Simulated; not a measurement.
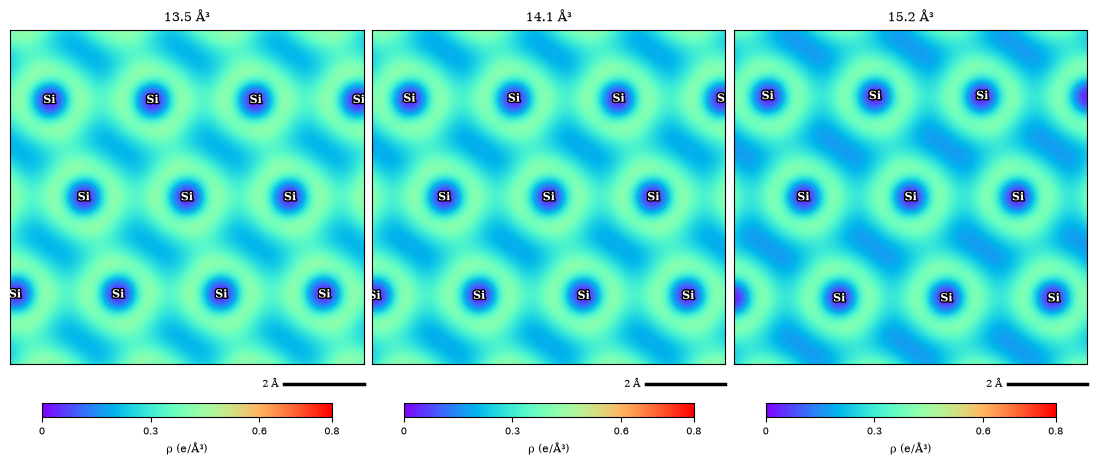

Si. The valence pseudo-density of cells scaled evenly to different volumes (given per atom above each panel), on the (001) plane of each (indices in the axes of the cell below), at one length scale and on one colour scale.

A generated structure, not necessarily the stable one.

These are results of DFT, LDA (PW92), plane waves (420 eV) with PAW, scalar-relativistic, not measurements.

The largest cell:

```yaml
crystal:
  lattice:
    - [-1.58026, 1.58026, 1.58026]
    - [1.58026, -1.58026, 1.58026]
    - [1.58026, 1.58026, -1.58026]
  atoms:
    - { symbol: Si, position: [0.00000, 0.00000, 0.00000] }
```

| volume (Å³/atom) | Si–Si contact in the plane (Å) | ρ at its midpoint (e/Å³) | pressure (GPa) | 
| --- | --- | --- | --- |
| 13.53 | 2.600 | 0.338 | 4.7 | 
| 14.09 | 2.636 | 0.322 | 0.2 | 
| 14.66 | 2.670 | ? | ? | 
| 15.22 | 2.704 | 0.291 | −6.5 | 
| 15.78 | 2.737 | 0.277 | −9.0 | 

**What values belong in the row with question marks?**

Over the known rows ln ρ falls by 1.46 per Å of Si–Si distance (a least-squares line), which gives 0.306 e/Å³ at 2.670 Å; the calculation gives 0.306 e/Å³. For the pressure, a straight line in volume between the neighbouring rows gives −3.2 GPa; the calculation gives −3.5, lower because pressure rises ever faster on compression.

Run times: 5 timed runs behind this took 0.7 to 0.78 s of wall time each (median 0.77 s), on 2 threads (processor not recorded). The program was a development build.
